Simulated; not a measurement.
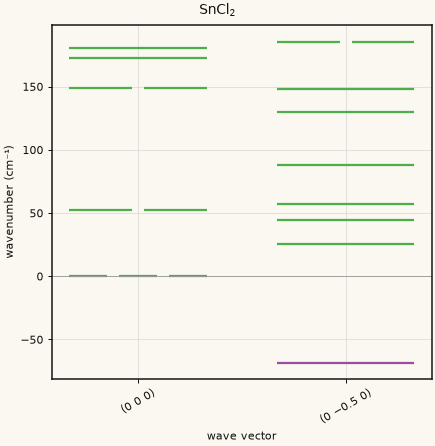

Plotted: phonon frequencies at several wave vectors (in fractions of the reciprocal vectors of the given cell) for SnCl₂, space group P-3m1 (No. 164) (cell built by us, not taken from a database). Imaginary frequencies are drawn as negative.

Starting cell:
```
CELL_PARAMETERS angstrom
4.25063 0.00000 0.00000
-2.12532 3.68115 0.00000
0.00000 0.00000 5.77468
ATOMIC_POSITIONS crystal
Sn 0.00000 0.00000 0.50000
Cl 0.33333 0.66667 0.75832
Cl 0.66667 0.33333 0.24168
```

How it was computed, with an electronic-structure code: harmonic phonon frequencies at the irreducible points of a q mesh with atoms at rest in the given cell, q in fractions of the reciprocal cell vectors, no long-range term at q = 0, imaginary frequencies are negative, the first points where there are many; plane waves with PAW datasets. Level: PBE with D3(BJ), no spin polarisation.

```csv
setting,value
wave cutoff,420 eV
k mesh,10×10×6
occupations,fixed
pressure,0 GPa
phonon method,linear response
q mesh,2×2×1
```

### Is the structure dynamically stable by these modes?

One mode is imaginary at (0 −0.5 0), the softest at 68.3i cm⁻¹, so the structure is dynamically unstable.

### Where does the highest mode lie?

The highest mode among the wave vectors computed lies at 185.7 cm⁻¹, at (0 −0.5 0) (at the zone centre itself the field of polar modes is left out).

Limits of the calculation: vibrations at or below zero.

The PBE+D3(BJ) phonon run behind this took 8.6 min (wall time) on one thread of Intel Xeon Platinum 8259CL (Skylake/Cascade Lake), with a peak memory of 1.4 GiB. Launch command: `dft run input.yaml --threads 1 --pin off --max-ram 2048MiB --backend cpu --events-out ev --progress --plain --runs-dir out`. The host was shared with other jobs. The program was a development build.
